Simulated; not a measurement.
System: Eu, space group Fm-3m (No. 225) (one of a set of cubic test structures, which need not be the stable phase).

Computed with a development build: equation of state of a cubic crystal from periodic Kohn-Sham density functional theory without spin; pressure of the converged LAPW basis. Level: r2SCAN.

structure type fcc; atoms in cell 1; space group number 225; lattice centring face-centred primitive; k mesh 12×12×12; occupation method Fermi–Dirac; occupation width 0.1 eV; datasets all-electron LAPW; density tolerance 1e−09 eV; bands 23; nucleus point; search for lower states default.

Predict the energy above the lowest point against volume. The volume takes the values 22.98, 23.73, 24.48, 25.22, 25.97 Å³/atom.

The energy above the lowest point falls from 156 meV/atom at volume 22.98 Å³/atom to 0 meV/atom at 25.97 Å³/atom.

| volume (Å³/atom) | energy above the lowest point (meV/atom) |
| --- | --- |
| 22.98 | 156 |
| 23.73 | 110 |
| 24.48 | 69 |
| 25.22 | 32 |
| 25.97 | 0 |

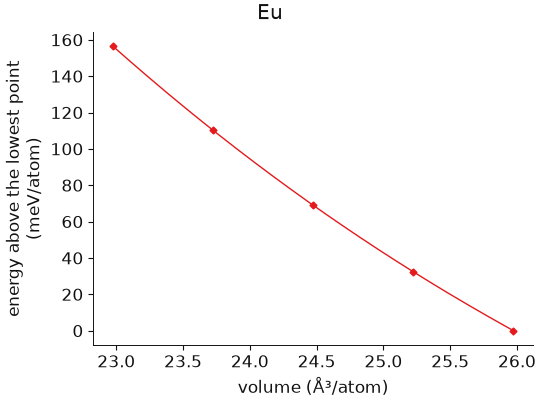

Note: cubic model structure, not the ambient form; modest k-mesh, values are not fully converged in k; open f shell treated without spin; open f shell, state may not be the lowest; the volumes run don't bracket the minimum of the energy, so any equilibrium value is extrapolated.
